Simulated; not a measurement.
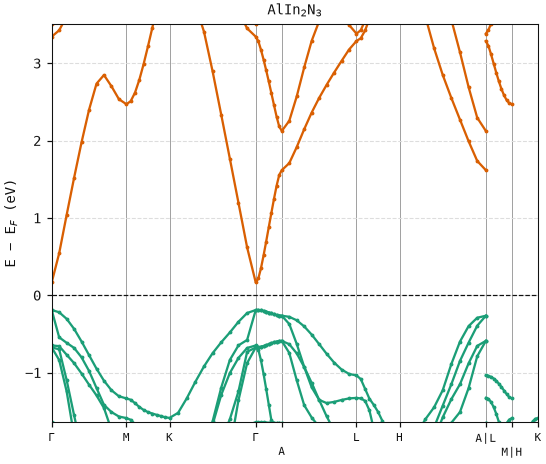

Band structure. Energies are counted from the Fermi level.

Which Bravais lattice do the labels of the path belong to?

A hexagonal (primitive) lattice: the path Γ–M–K–Γ–A–L–H–A|L–M|H–K runs through the special points of its Brillouin zone.

System: AlIn₂N₃ (ordered alloy on zincblende lattice), space group P3m1, 6 atoms in the cell, relaxed with r2SCAN; a = 3.379 Å, c = 8.384 Å (hexagonal axes).

Level of theory: PBE, built-in PAW set, no spin polarisation, no spin-orbit coupling, 12×12×4 k mesh, 420 eV cutoff.

Is there a gap? Give its size, its kind and where the band edges lie.

A semiconductor. The gap along this path is 0.36 eV and direct: both edges lie at Γ. At A the top valence band lies only 0.07 eV lower.

What are the direct gaps at M, A and Γ?

The direct gaps are 3.80 eV at M, 1.88 eV at A and 0.36 eV at Γ.

How many bands meet at the valence-band top?

Two bands meet at the valence-band top at Γ: it is doubly degenerate (spin aside).

LDA, GGA and most meta-GGA functionals understate gaps. The cell is at 4 GPa in this functional. The cell was built by a generator and needn't be a form met in nature.

Timing: the PBE band structure behind this (6 atoms in its input) took 6 s (wall time) on 4 threads of Arm Neoverse V1, with a peak memory of 0.43 GiB. The command was `dft run input.yaml --threads 4 --pin off --max-ram 6451MiB --backend cpu --events-out ev --progress --plain --runs-dir out`. The host was shared, and the program was a development build.
